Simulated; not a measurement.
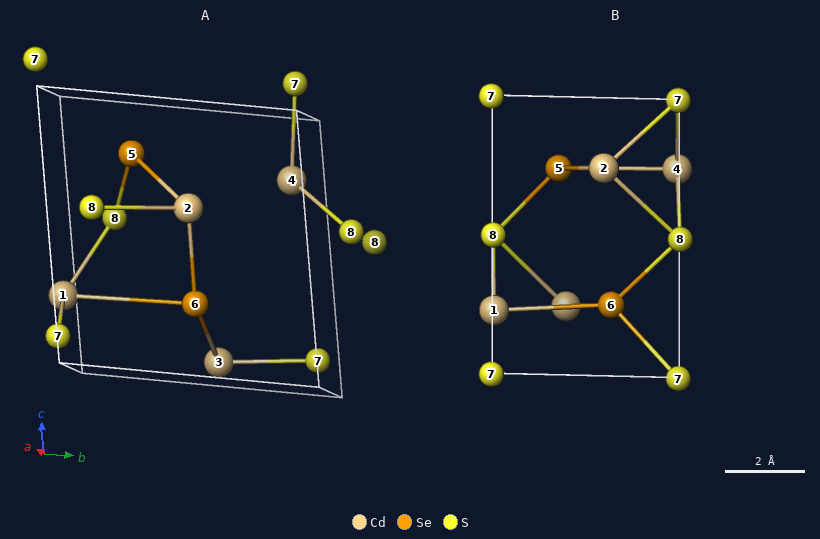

Two geometries of solid Cd$_{2}$SeS (built on the K2SbAu-63 type type), drawn at one scale. One is the start of a relaxation, the other its converged end. Style: ball-and-stick. Shown: the reduced cell, along the a axis. Lengths and directions refer to the drawn axes.

Theory: DFT, PBEsol, plane waves, PAW. (plane-wave cutoff 420 eV; k-point mesh 4 × 4 × 4; occupations fermi dirac; smearing width 0.05 eV; no spin polarisation; cell and atoms relaxed; force threshold 0.01 eV/Å; at most 120 steps)

Question: Which geometry has the lower energy?

Answer: Structure A is the relaxed one. Case: shaken. After 42 accepted moves (47 points after the start) the energy has fallen by 2.760 eV per cell of the calculation. The largest force component goes from 0.25 to 0.0017 eV/Å. Pressure: −0.66 GPa at the start and 0.01 GPa at the end. The line search rejected the trial steps at points 22, 28 of the run, counted from 0. The SCF was repeated 3 times at an unchanged geometry on a basis and grid sized afresh for the cell, which shifted the energy by 0.150 eV per cell of the calculation at most. Cd3 moves most relative to the cell: 1.84 Å along [2 1 −1]. By element the largest moves are Cd 1.84 Å, S 1.44 Å, Se 1.19 Å. The drawn cell changes as follows: a 5.404 → 4.560 Å (−15.6 %), b 5.418 → 7.186 Å (+32.6 %), c unchanged at 7.120 Å, α 91.1° → 100.3°, β 90.2° → 83.4°, γ 117.9° → 119.3°; the volume changes by +8.6 %. Among the contacts that change: Cd3–S7 5.005 → 2.584 Å, Cd1–Se6 3.009 → 5.196 Å, Cd2–S7 2.754 → 4.853 Å, Se6–S8 2.598 → 4.420 Å. New near contacts form: Cd1–S7 (3.62 → 2.52 Å), Cd2–Se6 (3.93 → 2.68 Å), Cd3–S7 (another periodic image) (5.01 → 2.58 Å), Cd3–Se5 (4.04 → 2.64 Å). Near contacts open: Cd1–Se6 (3.01 → 5.20 Å), Cd3–S7 (2.70 → 3.80 Å). Among the angles between lasting bonds that change: Cd1–S8–Cd4 178.2° → 108.5°, Se5–Cd4–S8 124.8° → 78.5°, Cd1–S7–Cd4 174.8° → 134.6°. The space group stays P1 (No. 1).

Time and hardware: the PBEsol relaxation behind this (8 atoms in its input) needed 6.1 min on 4 threads of AMD EPYC 7B13 (Zen 3), with a peak memory of 0.92 GiB. Command: `dft run input.yaml --threads 4 --pin off --max-ram 4608MiB --backend cpu --events-out ev --progress --plain --runs-dir out`. The host was shared, and the program was a development build.
